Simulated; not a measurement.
# BaCr2As2 (I4/mmm): equation of state

Aim: the bulk modulus of BaCr2As2 (I4/mmm) from energies at several volumes around the relaxed one, with shape and atoms relaxed at each.

Computed with an electronic-structure code (DFT PBE, scalar-relativistic, plane waves, PAW, unless a step's input says otherwise).

These runs use a low cutoff (300 eV) and a coarse mesh on purpose, to show what cheap settings give: their numbers aren't properties of the material.

### 1 The system as given

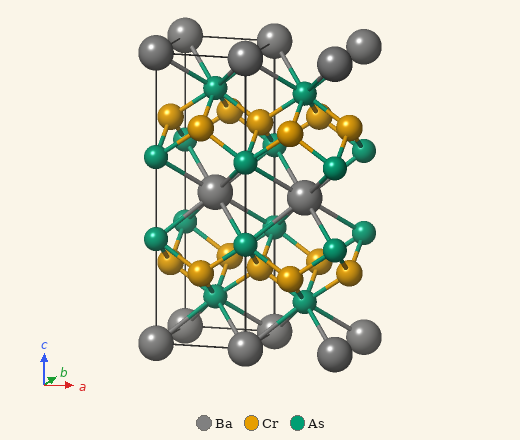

Start, viewed slightly off an axis; barium grey, chromium amber, arsenic teal. 2×1×1 cells are drawn. Atoms on the faces are drawn again on the opposite ones.

As a file:

```
CELL_PARAMETERS angstrom
4.11620 0.00000 0.00000
0.00000 4.11620 0.00000
0.00000 0.00000 12.96501
ATOMIC_POSITIONS crystal
Ba 0.00000 0.00000 0.00000
Cr 0.00000 0.50000 0.25000
Cr 0.50000 0.00000 0.25000
As 0.00000 0.00000 0.35870
As 0.00000 0.00000 0.64130
Ba 0.50000 0.50000 0.50000
Cr 0.50000 0.00000 0.75000
Cr 0.00000 0.50000 0.75000
As 0.50000 0.50000 0.85870
As 0.50000 0.50000 0.14130
```

This cell comes from an earlier session at PBE: 21.967 Å³/atom at 0.01 GPa, on a 4×4×2 mesh. The large moments point both ways and cancel.

Volume factors to run: 0.980, 1.020, 0.960, 1.040.

### 2 Scaling the volume by 0.980

input.yaml reads:

```yaml
crystal:
  lattice:
    - [4.0885696335, 0.0, 0.0]
    - [0.0, 4.0885696335, 0.0]
    - [0.0, 0.0, 12.8779959211]
  atoms:
    - { symbol: Ba, position: [0.0, 0.0, 0.0] }
    - { symbol: Cr, position: [0.0, 0.5, 0.25], spin: 2.88 }
    - { symbol: Cr, position: [0.5, 0.0, 0.25], spin: -2.88 }
    - { symbol: As, position: [0.0, 0.0, 0.3587024844] }
    - { symbol: As, position: [0.0, 0.0, 0.6412975156] }
    - { symbol: Ba, position: [0.5, 0.5, 0.5] }
    - { symbol: Cr, position: [0.5, 1.0, 0.75], spin: -2.88 }
    - { symbol: Cr, position: [1.0, 0.5, 0.75], spin: 2.88 }
    - { symbol: As, position: [0.5, 0.5, 0.8587024844] }
    - { symbol: As, position: [0.5, 0.5, 1.1412975156] }
basis:
  ecutwfc: 300
  ecutrho_ratio: 4
kpoints:
  mp_grid: { grid: [4, 4, 2] }
hamiltonian:
  xc: pbe
scf:
  occupations: { method: gaussian, width: 0.05 }
output:
  forces: true
  stress: true
  eigenvalues: true
  populations: true
magnetization:
  spin_polarized: true
relax:
  f_tol: 0.01
  max_steps: 40
  cell: { stress_tol: 0.1, fix: [volume] }
```

The run is started by

```sh
dft run input.yaml --threads 2 --pin off --max-ram 5120MiB --backend cpu --events-out ev --progress --plain --runs-dir out
```

What it wrote:

```text
Warning: basis.ecutwfc = 300 eV is below the records' recommended 420 eV, and the density's cutoff is lower with it unless basis.ecutrho_ratio is high enough to keep the records' density cutoff: compare with a run at a higher cutoff
Warning: basis.ecutrho_ratio = 4 (ecutrho = 1200 eV) is below the records' recommended 1680 eV
Warning: RAYON_NUM_THREADS=2 ignored (pool sized by the plan → 2); use --threads N
Engine: dft, aarch64-unknown-linux-gnu
Pseudopotentials: kind: paw
Pseudopotential: Ba, paw, valence charge 10, recommended cutoff 420 eV (normal), Ba.paw
Pseudopotential: Cr, paw, valence charge 14, recommended cutoff 420 eV (normal), Cr.paw
Pseudopotential: As, paw, valence charge 15, recommended cutoff 420 eV (normal), As.paw
Functional definition: PBE
  parameter kappa = 0.804
  parameter beta = 0.06672455060314922
  exchange = pbe_x(kappa = kappa, mu = beta*pi^2/3)
  correlation = pbe_c(beta = beta)
Crystal: 10 atoms, lattice volume = 215.274 Å³
Basis set: ecut = 300 eV, 2537 PW (Γ), exchange–correlation on 48×48×150 points (8 copies of the dense FFT grid, shifted against one another)
Bands: 89, of which v1, the nominal top of the filled ones, is band 68 counted from 1 (67 counted from 0)
Symmetry: 16 space group operations
Space group: P42/mmc (ITA 131), of the structure as read, at distance tolerance 6.0e-5 Å
Magnetic group: BNS 131.446 (UNI 1106), of the structure as read, at distance tolerance 6.0e-5 Å
k-points: 12 of 32
Non-local potential: Ba, projectors of the file, l = 0: 3, l = 1: 2, l = 2: 2, l = 3: 2
Non-local potential: Cr, projectors of the file, l = 0: 3, l = 1: 2, l = 2: 3, l = 3: 1
Non-local potential: As, projectors of the file, l = 0: 2, l = 1: 2, l = 2: 3, l = 3: 1
PAW form: soft (Blöchl's): semilocal exchange-correlation on the pseudo side does not see the compensation charge
PAW one-centre angular grid: Ba, 194 points (default); XC on 64 Gauss nodes
PAW one-centre angular grid: Cr, 590 points (default); XC on 64 Gauss nodes
PAW one-centre angular grid: As, 590 points (default); XC on 64 Gauss nodes
Initial density: superposition of atomic densities (chi_scale 0.1, normalization cell, long waves kept (reshape's long-wave potential 0.02 eV rms))
Starting moments: Σ|m| = 11.52 μB on 4 of 10 sites
Starting magnetic order: antiferromagnet; a translation exchanges its spin sublattices: spin-degenerate at every k-point
Initial wavefunctions: pseudopotential atomic-orbital guess
Functional: x = pbe(κ = 0.804, μ = 0.2195149727645171), c = pbe(β = 0.06672455060314922)
the translation (0.5, 0.5, 0.5) carries every atom to within crystal.symmetry.tolerance of an atom of its element with the starting moment reversed, but both spin channels are solved: the dense FFT box has an odd point count along it
SCF iter   1: F=—  HF=-44842.515323 eV  |F-HF|=—  |Δ(HF+E_count)|=         —  Δρ=5.22e-2 (↑5.20e-2 ↓5.22e-2)  dr2=3.43e1  dr2_m=3.04e-1  M=-0.003 μB ∫|m|=10.368 μB  β_m=0.30  ethr=3.10e-3  ⟨swp⟩=7.0  Hψ=8682  notcnv=0  defer=44
Mixer restart at iter 1: flushing history
preconditioner: auto → Kerker (q_TF=auto, 2.527 Å⁻¹)  [metal: Δε(μ)=0.056 eV  Ē_g=8.432 eV  σ=0.050 eV  W_gap=0.47  n_scr=66 (ndim 8)  ℏωp=19.6 eV  f_vac=0.000  D(μ)=7.04/eV (n_scr^D=56)]
spin=Collinear: Kerker preconditioning applied to the charge; magnetization (m = ρ↑ − ρ↓) channel mixes plain (no charge-response kernel on spin).
SCF iter   2: F=—  HF=-44839.845555 eV  |F-HF|=—  |Δ(HF+E_count)|=    2.67e0  Δρ=2.21e-2 (↑2.21e-2 ↓2.21e-2)  dr2=9.19e0  dr2_m=2.22e-2  M=-0.000 μB ∫|m|=10.860 μB  β_m=0.39  ethr=3.10e-3  ⟨swp⟩=3.0  Hψ=4333  notcnv=0  defer=323
SCF iter   3: F=—  HF=-44838.574145 eV  |F-HF|=—  |Δ(HF+E_count)|=    1.27e0  Δρ=1.27e-2 (↑1.27e-2 ↓1.27e-2)  dr2=1.47e0  dr2_m=9.99e-2  M=0.000 μB ∫|m|=11.320 μB  β_m=0.69  ethr=3.10e-3  ⟨swp⟩=2.8  Hψ=2953  notcnv=0  defer=320
SCF iter   4: F=—  HF=-44838.378659 eV  |F-HF|=—  |Δ(HF+E_count)|=   1.95e-1  Δρ=2.82e-3 (↑2.80e-3 ↓2.82e-3)  dr2=6.28e-2  dr2_m=6.77e-3  M=0.001 μB ∫|m|=11.692 μB  β_m=0.73  ethr=1.08e-3  ⟨swp⟩=2.3  Hψ=3156  notcnv=0  defer=318
SCF iter   5: F=—  HF=-44838.420407 eV  |F-HF|=—  |Δ(HF+E_count)|=         —  Δρ=5.65e-3 (↑5.65e-3 ↓5.63e-3)  dr2=4.10e-2  dr2_m=5.61e-2  M=0.000 μB ∫|m|=12.239 μB  β_m=0.73  ethr=4.62e-5  ⟨swp⟩=2.0  Hψ=3596  notcnv=0  defer=320
SCF iter   6: F=—  HF=-44838.413379 eV  |F-HF|=—  |Δ(HF+E_count)|=   7.03e-3  Δρ=2.12e-3 (↑2.09e-3 ↓2.12e-3)  dr2=1.31e-2  dr2_m=7.36e-3  M=-0.000 μB ∫|m|=12.346 μB  β_m=0.87  ethr=3.01e-5  ⟨swp⟩=2.0  Hψ=2784  notcnv=0  defer=320
SCF iter   7: F=—  HF=-44838.411748 eV  |F-HF|=—  |Δ(HF+E_count)|=   1.63e-3  Δρ=8.02e-4 (↑7.38e-4 ↓8.02e-4)  dr2=4.32e-3  dr2_m=3.52e-4  M=0.001 μB ∫|m|=12.348 μB  β_m=0.93  ethr=9.61e-6  ⟨swp⟩=2.0  Hψ=2790  notcnv=0  defer=320
SCF iter   8: F=—  HF=-44838.411980 eV  |F-HF|=—  |Δ(HF+E_count)|=   2.32e-4  Δρ=2.55e-4 (↑9.55e-5 ↓2.55e-4)  dr2=1.06e-4  dr2_m=5.00e-5  M=-0.002 μB ∫|m|=12.366 μB  β_m=0.96  ethr=3.18e-6  ⟨swp⟩=2.0  Hψ=2581  notcnv=0  defer=320
SCF iter   9: F=—  HF=-44838.411986 eV  |F-HF|=—  |Δ(HF+E_count)|=   5.45e-6  Δρ=2.38e-4 (↑2.38e-4 ↓8.25e-5)  dr2=1.60e-4  dr2_m=2.49e-5  M=0.003 μB ∫|m|=12.370 μB  β_m=0.96  ethr=7.76e-8  ⟨swp⟩=2.3  Hψ=3735  notcnv=0  defer=320
SCF iter  10: F=—  HF=-44838.411978 eV  |F-HF|=—  |Δ(HF+E_count)|=   7.77e-6  Δρ=3.83e-5 (↑3.83e-5 ↓2.95e-5)  dr2=1.04e-5  dr2_m=5.39e-7  M=0.001 μB ∫|m|=12.370 μB  β_m=0.98  ethr=7.76e-8  ⟨swp⟩=2.1  Hψ=3603  notcnv=0  defer=320
SCF iter  11: F=—  HF=-44838.411994 eV  |F-HF|=—  |Δ(HF+E_count)|=   1.63e-5  Δρ=1.55e-5 (↑8.70e-6 ↓1.55e-5)  dr2=1.42e-6  dr2_m=1.47e-7  M=0.000 μB ∫|m|=12.370 μB  β_m=0.99  ethr=7.65e-9  ⟨swp⟩=2.3  Hψ=3008  notcnv=0  defer=320
SCF iter  12: F=—  HF=-44838.411994 eV  |F-HF|=—  |Δ(HF+E_count)|=   3.69e-8  Δρ=6.19e-6 (↑2.64e-6 ↓6.19e-6)  dr2=3.55e-7  dr2_m=1.07e-8  M=-0.000 μB ∫|m|=12.370 μB  β_m=0.94  ethr=1.05e-9  ⟨swp⟩=2.4  Hψ=3304  notcnv=0  defer=320
SCF iter  13: F=—  HF=-44838.411994 eV  |F-HF|=—  |Δ(HF+E_count)|=   6.55e-9  Δρ=5.02e-6 (↑1.26e-6 ↓5.02e-6)  dr2=1.33e-7  dr2_m=9.35e-9  M=-0.000 μB ∫|m|=12.370 μB  β_m=0.91  ethr=2.61e-10  ⟨swp⟩=2.0  Hψ=3267  notcnv=0  defer=320
SCF iter  14: F=—  HF=-44838.411994 eV  |F-HF|=—  |Δ(HF+E_count)|=   1.81e-8  Δρ=1.46e-6 (↑1.25e-6 ↓1.46e-6)  dr2=1.27e-8  dr2_m=9.29e-10  M=0.000 μB ∫|m|=12.370 μB  β_m=0.95  ethr=9.79e-11  ⟨swp⟩=2.1  Hψ=2664  notcnv=0  defer=320
SCF iter  15: F=-44838.411994 eV  HF=-44838.411994 eV  |F-HF|=5.43e-8  |Δ(HF+E_count)|=   7.12e-9  Δρ=2.70e-6 (↑2.70e-6 ↓1.94e-6)  dr2=5.72e-8  dr2_m=1.85e-9  M=0.000 μB ∫|m|=12.370 μB  ethr=9.33e-12  ⟨swp⟩=9.4  Hψ=8856  notcnv=0
SCF 1 converged in 15 iterations: F = -44838.411994 eV  dr2 = 5.72e-8
relax step   1: F+E_penalty+E_count = -44838.41199404 eV  Δ(F+E_penalty+E_count) = +0.000e0 eV  max|allowed force component| = 9.703e-2 eV/Å  Δτ_max = 0.0000 Å  P = +1.196 GPa  Ω = 215.274 Å³  fix = [volume]  reactions: volume +1.196 GPa  (15 SCF iters, dr2 threshold 1.00e-7 eV, accepted)
[... 15 lines left out ...]
relax step   2: F+E_penalty+E_count = -44838.41427374 eV  Δ(F+E_penalty+E_count) = -2.280e-3 eV  max|allowed force component| = 2.639e-2 eV/Å  Δτ_max = 0.0087 Å  P = +1.047 GPa  Ω = 215.274 Å³  energy of the carried Pulay correction = +1.187e-12 eV  fix = [volume]  reactions: volume +1.047 GPa  (7 SCF iters, dr2 threshold 5.88e-7 eV, accepted)
[... 12 lines left out ...]
relax step   3: F+E_penalty+E_count = -44838.41445236 eV  Δ(F+E_penalty+E_count) = -1.786e-4 eV  max|allowed force component| = 2.318e-4 eV/Å  Δτ_max = 0.0033 Å  P = +0.993 GPa  Ω = 215.274 Å³  fix = [volume]  reactions: volume +0.993 GPa  (7 SCF iters, dr2 threshold 4.35e-8 eV, accepted)
[... 13 lines left out ...]
relax step   4: F+E_penalty+E_count = -44838.41377876 eV  Δ(F+E_penalty+E_count) = +6.736e-4 eV  max|allowed force component| = 5.972e-4 eV/Å  Δτ_max = 0.0000 Å  P = +1.001 GPa  Ω = 215.274 Å³  fix = [volume]  reactions: volume +1.001 GPa  stress off target by 6.58e-2 GPa on what of the cell is left free  SCF on the basis re-selected at this cell (its energy is not comparable with the rows above)  (7 SCF iters)
basis re-selected at this cell: Δ(F+E_penalty+E_count) = +6.736e-4 eV, ΔP = +0.008 GPa vs the last step (what re-selecting the basis moved, of the pressure what is left beyond the Pulay correction that the steps carried, after the strain that the cell walked since its last selection, with what the two solves' SCF thresholds leave and, on support functions, any second-order correction that the steps lacked; it is no measure of the basis error at this ecutwfc). This SCF's stress stands 6.58e-2 GPa from its target on what of the cell is left free (relax.cell.stress_tol is 1.00e-1 GPa) and its largest allowed force component is 5.97e-4 eV/Å (relax.f_tol is 1.00e-2 eV/Å): within both
SCF converged after 7 iterations
Magnetization: -0.0000 μB (68.0000 up, 68.0000 down)
Absolute magnetization: 12.4268 μB (∫|ρ↑−ρ↓|, with the PAW one-centre terms)
Spin contamination: 5.3378 ħ² per cell (⟨S²⟩ above its minimum at these occupations)
Per-site moments (μB) at R_I (Å): [(4.7438014138535735e-9, 1.4063589151147677), (2.5563835115236544, 1.0248013404181053), (-2.556383714855637, 1.0248013404181053), (-2.1656382591136566e-9, 1.0248013404181053), (-2.165638248591125e-9, 1.024801340418105), (4.743801410662324e-9, 1.406358915114768), (-2.5563837148556354, 1.0248013404181044), (2.556383511523654, 1.0248013404181044), (-2.1656382398711856e-9, 1.0248013404181044), (-2.165638355573398e-9, 1.0248013404181056)]
Free energy (F): -44838.413779 eV
Harris-Foulkes:  -44838.413779 eV  (|F-HF|=7.28e-12)
Internal energy: -44838.407563 eV  (E = F + TS)
E sigma→0 (E₀):  -44838.410671 eV
Entropy (-TS):   -0.006215 eV (-0.622 meV/atom)
Fermi energy:    11.911323 eV
--- Per-component energies (eV) ---
  E_band       = -1836.149199
  E_kinetic    = 2128.762232
  E_local      = -16842.334513  (includes V_loc(G=0)·N_el)
  E_nonlocal   = -2218.736572
  E_hartree    = 8279.626752
  E_xc         = -1212.312398
  E_vxc        = -1301.772468  (∫ρ·V_xc dr)
  E_paw        = -22604.521546  (= ΣΔE_a)
  E_vpaw       = -161.328083  (= ΣTr[D̂ρ^β])
  E_aug_tail   = 0.007187  (compensation charges beyond the density's cutoff)
  E_ewald      = -12368.898707
  E_smearing   = -0.006215  (= −TS)
  E_closure    = -0.000000  (closes the sum)
  Σ components = -44838.413779   (vs F -44838.413779, Δ=0.00e0)
--- Forces (eV/Å), atoms counted from 1 ---
  atom   1  Ba     0.00000000     0.00000000     0.00000000
  atom   2  Cr     0.00000000     0.00000000     0.00000000
  atom   3  Cr     0.00000000     0.00000000    -0.00000000
  atom   4  As     0.00000000     0.00000000    -0.00059716
  atom   5  As     0.00000000     0.00000000     0.00059716
  atom   6  Ba    -0.00000000     0.00000000     0.00000000
  atom   7  Cr     0.00000000     0.00000000     0.00000000
  atom   8  Cr     0.00000000     0.00000000     0.00000000
  atom   9  As     0.00000000     0.00000000    -0.00059716
  atom  10  As     0.00000000     0.00000000     0.00059716
  max |Σ_I F_I| component: 1.89e-29 eV/Å
--- Stress (GPa, compression-positive) ---
        0.968201       0.000000       0.000000
        0.000000       0.968201       0.000000
        0.000000       0.000000       1.066888
  P = ⅓ Tr σ = 1.0011 GPa (10.011 kbar)
--- Band table (eV; the first three rows and the last of 24) ---
  k-point 0 ↑: bands = ["-60.7468", "-60.7468", "-58.0094", "-58.0094", "-32.1332", "-32.1320", "-32.0718", "-32.0718", "-32.0715", "-32.0715", "-29.4305", "-29.4305", "-29.4304", "-29.4304", "-29.3159", "-29.3149", "-23.4236", "-23.4236", "-23.4231", "-23.4231", "-23.4179", "-23.4179", "-23.4166", "-23.4152", "-23.4144", "-23.4144", "-23.4144", "-23.4144", "-23.3943", "-23.3942", "-23.3902", "-23.3901", "-23.3838", "-23.3834", "-23.3831", "-23.3818", "-15.9682", "-15.9679", "-1.6357", "-1.4734", "-1.0467", "-1.0467", "-1.0226", "-1.0226", "0.1234", "0.9357", "0.9533", "1.6786", "6.9617", "7.7024", "8.3233", "8.7292", "8.7292", "8.8171", "8.8801", "8.8801", "9.7090", "9.7090", "9.8980", "9.8980", "10.0617", "10.0657", "10.5684", "11.1190", "11.2129", "12.0445", "12.3853", "12.5083", "12.5083", "12.7072", "12.7072", "12.9005", "13.0192", "13.3387", "13.7842", "14.0583", "14.0645", "14.3354", "14.4021", "14.9002", "14.9002", "15.0142", "15.0142", "15.8948", "16.2113", "16.3080", "16.5544", "16.7543", "16.8283"]
[... 3 lines left out ...]
--- Relaxed structure (3 steps of the walk, 3 accepted, 1 SCFs on fresh bases) ---
  F+E_penalty+E_count = -44838.41377876 eV   max|allowed force component| = 5.972e-4 eV/Å   (the final SCF, on the basis selected at the relaxed cell)
  cell:  # Å, volume = 215.2738 Å³
    - [4.086040788512998, 3.284643192505009e-35, 0.0]
    - [3.284643192505009e-35, 4.086040788512998, 0.0]
    - [0.0, 0.0, 12.89394120152225]
  atoms:
    - { symbol: Ba, position: [-6.773676221252279e-37, -4.140107707386792e-38, -1.3470445918798148e-20] }
    - { symbol: Cr, position: [-6.773676221252279e-37, 0.49999999999999994, 0.24999999999999997] }
    - { symbol: Cr, position: [0.49999999999999994, -1.8400478699497025e-38, 0.24999999999999997] }
    - { symbol: As, position: [2.426563128496147e-37, -4.140107707386792e-38, 0.3596296372397781] }
    - { symbol: As, position: [2.426563128496147e-37, -4.140107707386792e-38, 0.6403703627602219] }
    - { symbol: Ba, position: [0.49999999999999994, 0.49999999999999994, 0.49999999999999994] }
    - { symbol: Cr, position: [0.49999999999999994, 0.9999999999999999, 0.7499999999999999] }
    - { symbol: Cr, position: [0.9999999999999999, 0.49999999999999994, 0.7499999999999999] }
    - { symbol: As, position: [0.49999999999999994, 0.49999999999999994, 0.8596296372397778] }
    - { symbol: As, position: [0.49999999999999994, 0.49999999999999994, 1.1403703627602217] }
--- Löwdin populations: 10 sites ---
  site symbol       q [e]    m [muB]
     0     Ba      8.3453     0.0000
     1     Cr     13.6682     2.9459
     2     Cr     13.6682    -2.9459
     3     As     15.8385    -0.0000
     4     As     15.8385    -0.0000
     5     Ba      8.3453     0.0000
     6     Cr     13.6682    -2.9459
     7     Cr     13.6682     2.9459
     8     As     15.8385    -0.0000
     9     As     15.8385    -0.0000
  spilling = 0.009431 (of n_electrons = 136.000000)
```

Run time: 40 s. Hardware: 2 threads of Arm Neoverse V2, shared host; peak memory 0.66 GiB.

Relaxation path:

```csv
step,energy from step 1 (meV/atom),largest force component (eV/Å),pressure (GPa),volume (Å³/atom)
1,0.0,0.097,1.20,21.527
2,-0.2,0.026,1.05,21.527
3,-0.2,0.000,0.99,21.527
4,-0.2,0.001,1.00,21.527
```

Step 1 is the start. Step 4 repeats the geometry before it on a plane-wave basis chosen anew for the final cell, which shifts the energy by +0.1 meV/atom.

Result: volume 21.527 Å³/atom, pressure 1.00 GPa, metallic, moments in the atoms' spheres Cr 2.56, -2.56 μB.

[end of part 1 of 4]
